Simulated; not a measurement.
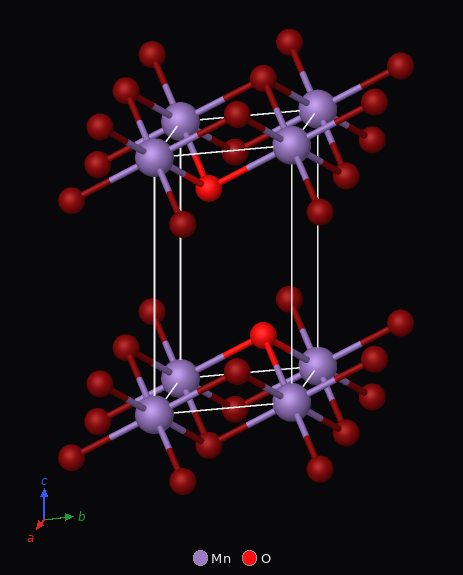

Shown here is a ball-and-stick view of the crystal, taken slightly off an axis. Thin lines show the conventional unit cell, with boundary atoms drawn in all their periodic places. Periodic images bonded to atoms of the box are shown as well, in fainter colours.

MnO$_{2}$, space group P-3m1 (No. 164), a = 2.87 Å, b = 2.87 Å, c = 5.24 Å, α = 90.00°, β = 90.00°, γ = 120.00°.

Level of theory and settings: DFT PBE, scalar-relativistic, plane waves, PAW, 420 eV cutoff, k-grid 14×14×6, Gaussian smearing of 0.05 eV, collinear spins. The state is ferromagnetic, in a cell of 3 atoms.

**What does the calculation say: metal or gapped?**

A semiconductor at this level, with a gap of 1.00 eV on the k-mesh (the true edges may lie between mesh points, so the gap can be somewhat smaller).

It derives from a structure type filled with these elements by a generator (whether the compound takes this form wasn't checked). It was relaxed at fixed volume with DFT PBE, scalar-relativistic, plane waves, PAW.

Time and hardware: the PBE fixed-volume relaxation behind this (3 atoms in its input) took 27 s on 2 threads of Arm Neoverse V2, with a peak memory of 0.43 GiB. The host was shared with other jobs. The program was a development build.
